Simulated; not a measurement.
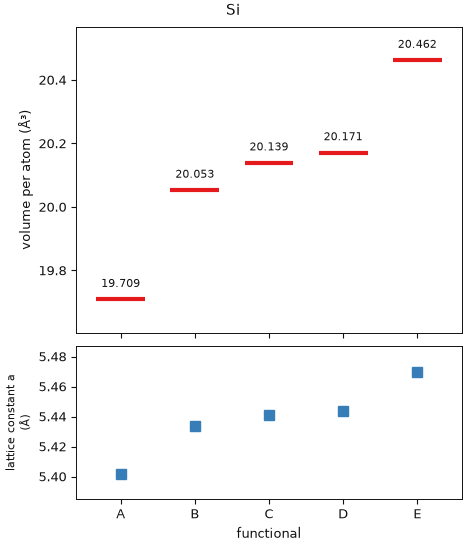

The figure shows the volume per atom by functional, with the lattice constant a below, for Si. The labels are replaced by letters. In alphabetical order the cases are: HSE06; LDA; PBE; PBEsol; r2SCAN.

How it was computed, with an electronic-structure code: relaxed lattice of one prototype by several density functionals, zero stress, symmetry kept, spin-unpolarised plane waves.

```tsv
setting	value
prototype	diamond
atoms in cell	2
periodic directions	3
```

### Which letter stands for which functional?

A: LDA (19.7 Å³); B: PBEsol (20.1 Å³); C: HSE06 (20.1 Å³); D: r2SCAN (20.2 Å³); E: PBE (20.5 Å³).

Time and hardware: 5 timed runs behind this (inputs of 2 atoms) took 0.61 to 10 s of wall time each (median 1.1 s), on 4 threads of AMD EPYC 9B14 (Zen 4). The hosts were shared, and the program was a development build.
